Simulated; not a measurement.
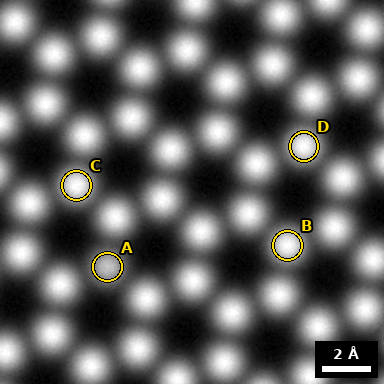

HAADF-like image of As (P6_3/mmc, No. 194) along [001]. Simulation: incoherent imaging, intensity Z^1.7 per atom, probe width 1.15 Å, thin sample. The display is stretched by a gamma of 0.65; percentages refer to the linear signal. Shot noise was added.

The sample is 3 repeats (10.6 Å) thick. One point defect was put into the perfect crystal, without relaxing the atoms around it. Brightness is counted from the darkest point of the image. Host structure: the end point of a relaxation with DFT, r2SCAN, plane waves (500 eV) with PAW, scalar-relativistic; the starting structure was generated, so it need not be a known form of this composition.

**Which ringed column holds the defect, and does it scatter more or less than its equals?**

A; it scatters less. The column holds 3 atoms (As) through the sample, and one As atom is missing, so its peak drops to about 65 % of that of its equals.

Time and hardware: the r2SCAN relaxation behind this (2 atoms in its input) took 2.5 min of wall time on one thread of Intel Xeon Platinum 8259CL (Skylake/Cascade Lake). The host was shared, and the program was a development build.
